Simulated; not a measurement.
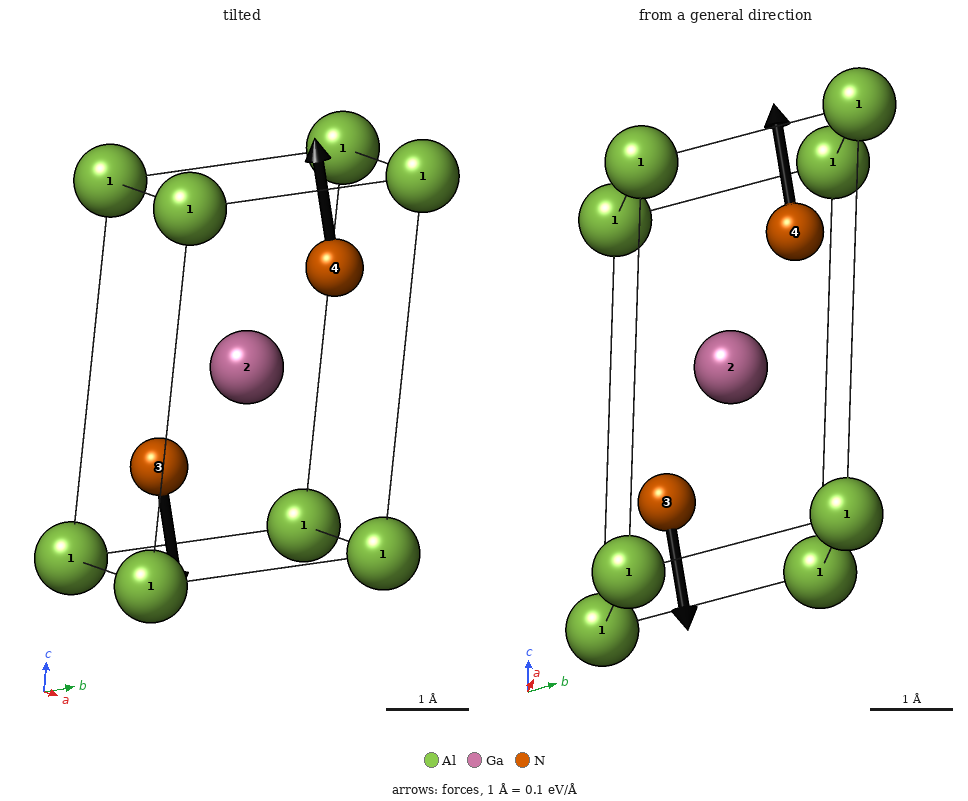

Structure drawing (spheres-only), viewed slightly off an axis and from a general direction. The box is the cell (the run's own, in a reduced setting); atoms on or close to its faces, edges and corners are drawn wherever they repeat. The arrows are the computed forces on the atoms.

System: AlGaN2. Results below were computed with an electronic-structure code, DFT, PBE, plane waves, PAW; the settings were a kinetic-energy cutoff of 420 eV, k-points about 0.26 Å⁻¹ apart, Fermi-Dirac smearing of 0.02 eV, no spin polarisation.

Do the forces show a relaxed structure?

No. The atoms still feel forces of up to about 0.13 eV/Å, above a usual threshold of 0.01 to 0.03 eV/Å.

Which atom is pushed hardest?

N3 and N4, about 0.13 eV/Å.

The structure was taken from a structure type filled with these elements by a generator (whether the compound takes this form wasn't checked). The cell was then strained or its atoms displaced on purpose. It went into a calculation with the program.

Timing: the PBE single point behind this (4 atoms in its input) needed 2.5 s (wall time) on 4 threads (processor not recorded). The command was `dft run input.yaml --threads 4 --pin off --max-ram 3686MiB --backend cpu --events-out ev --progress --plain --runs-dir out`. The program was a development build.
